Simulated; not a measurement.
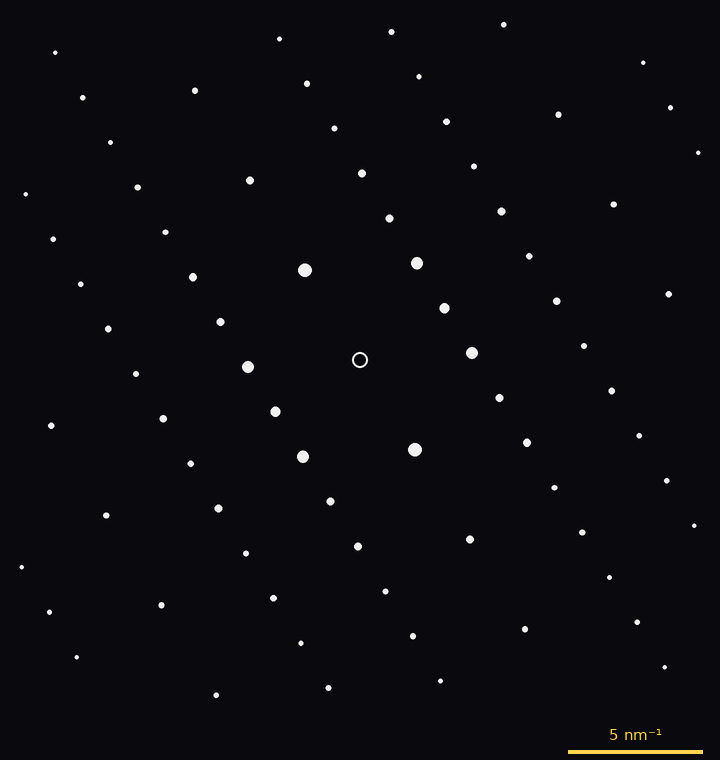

Simulated selected-area electron diffraction pattern (120 kV, kinematic approximation, thin crystal, B = 0.5 Å² for all atoms).

### Read the repeat vectors of the pattern off the scale bar.

The spots form a rectangular net whose two shortest vectors correspond to d = 5.07 Å and 2.69 Å, 90.0° apart.

### What is the point symmetry of the pattern, intensities included?

2mm.

### What was simulated?

This cannot be fixed from one zone alone; the pattern is [100] of Li, space group P6_3/mmc (No. 194), a = 3.10 Å, c = 5.07 Å (hexagonal axes). The net vectors are 0 0 1 (itself extinct) and 0 1 0. Structure: the input geometry of an electronic-structure calculation (not necessarily at equilibrium); the starting structure was generated, so it need not be a known form of this composition.

Time and hardware: the calculation behind this (2 atoms in its input) took 1.6 s (wall time) on 2 threads (processor not recorded). The program was a development build.
